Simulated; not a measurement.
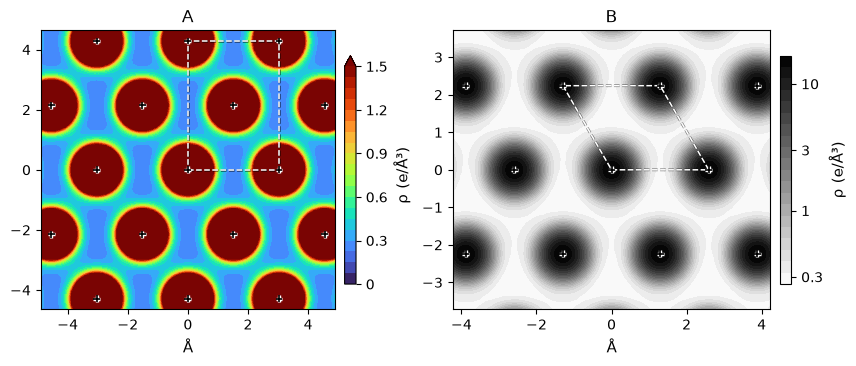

The valence pseudo-density of 2 systems, each on a plane through atoms (crosses mark nuclei in the plane).

Theory: DFT, PBEsol, plane waves (420 eV) with PAW, scalar-relativistic.

System 1: V, the (001) plane of the conventional cell. Space group P6₃/mmc; set up as V, dhcp; a generated structure, not necessarily the stable one; a base cell at its own volume; computed without spin polarisation.

```cif
data_structure
_symmetry_space_group_name_H-M 'P 1'
_symmetry_Int_Tables_number 1
_cell_length_a 2.5886
_cell_length_b 2.5886
_cell_length_c 9.1988
_cell_angle_alpha 90.000
_cell_angle_beta 90.000
_cell_angle_gamma 120.000
_cell_volume 53.38
loop_
_atom_site_label
_atom_site_type_symbol
_atom_site_fract_x
_atom_site_fract_y
_atom_site_fract_z
_atom_site_occupancy
V1 V 0.00000 0.00000 0.00000 1
V2 V 0.00000 0.00000 0.50000 1
V3 V 0.33333 0.66667 0.25000 1
V4 V 0.66667 0.33333 0.75000 1
```

System 2: Rh, the (110) plane of the conventional cell. Space group Im-3m; set up as Rh, bcc; a generated structure, not necessarily the stable one; a base cell at its own volume; computed without spin polarisation.

```cif
data_structure
_symmetry_space_group_name_H-M 'P 1'
_symmetry_Int_Tables_number 1
_cell_length_a 3.0306
_cell_length_b 3.0306
_cell_length_c 3.0306
_cell_angle_alpha 90.000
_cell_angle_beta 90.000
_cell_angle_gamma 90.000
_cell_volume 27.83
loop_
_atom_site_label
_atom_site_type_symbol
_atom_site_fract_x
_atom_site_fract_y
_atom_site_fract_z
_atom_site_occupancy
Rh1 Rh 0.00000 0.00000 0.00000 1
Rh2 Rh 0.50000 0.50000 0.50000 1
```

**Match each panel to its system.**

Panel A is system 2, Rh: the plane holds Rh. Rh–Rh (2.62 Å): ρ at the midpoint is about 0.39 e/Å³. Panel B is system 1, V: the plane holds V. V–V (2.59 Å): ρ is about 0.31 e/Å³ halfway.

Timing: of two timed runs behind this (PBEsol equation of state), the shorter took 0.7 s of wall time and the longer 6.7 s, on 2 threads (processor not recorded). The program was a development build.
